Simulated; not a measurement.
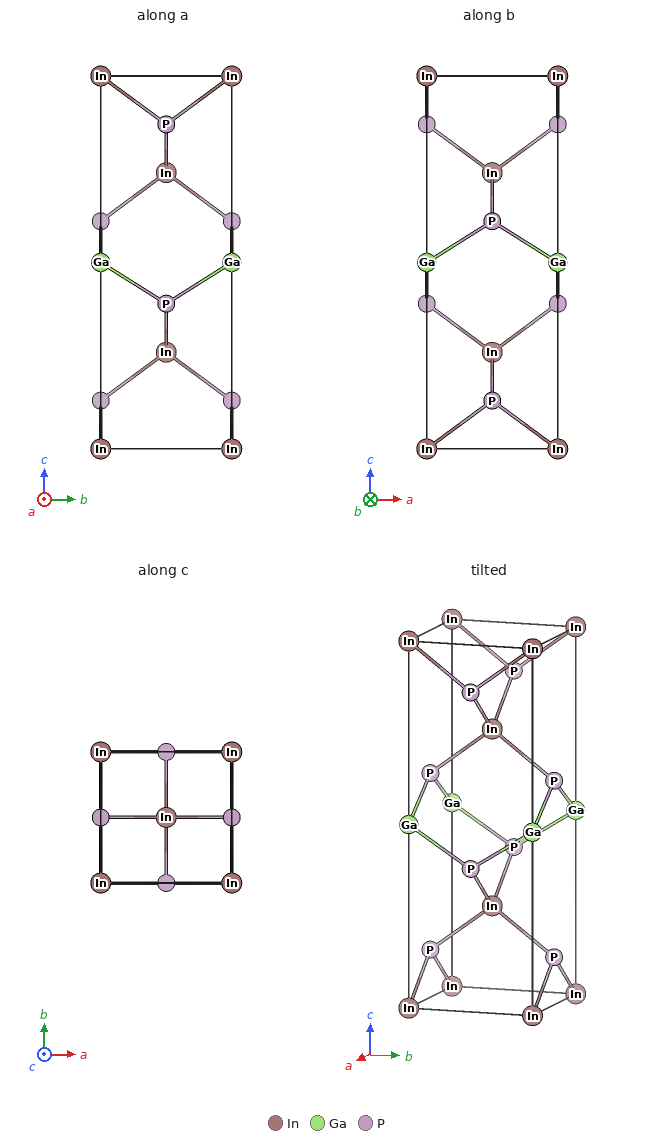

The figure gives a ball-and-stick picture of the atoms, viewed along the a axis, along the b axis, along the c axis and slightly off an axis. The frame is the conventional unit cell; atoms at its boundary are shown with their periodic copies.

Lattice parameters: a = 4.127 Å, b = 4.127 Å, c = 11.740 Å, α = 90.00°, β = 90.00°, γ = 90.00°. Put a along x and b in the xy plane.

Question: Convert the drawing into a POSCAR file, with free fractional coordinates to two decimals.

Answer:
```
In Ga P
1.0
     4.127    0.000    0.000
     0.000    4.127    0.000
     0.000    0.000   11.740
In Ga P
3 1 4
Direct
  0.50 0.50 0.74
  0.00 0.00 0.00
  0.50 0.50 0.26
  0.00 0.00 0.50
  0.00 0.50 0.87
  0.50 0.00 0.13
  0.00 0.50 0.39
  0.50 0.00 0.61
```

The structure comes from a structure type filled with these elements by a generator (whether the compound takes this form wasn't checked). A relaxation with the program, DFT PBE, scalar-relativistic, plane waves, PAW gave the geometry drawn.

Time and hardware: the PBE cell relaxation behind this (8 atoms in its input) needed 3 min (wall time) on one thread of Intel Xeon at 2.7 GHz, with a peak memory of 0.63 GiB. The host was shared with other jobs. The program was a development build.
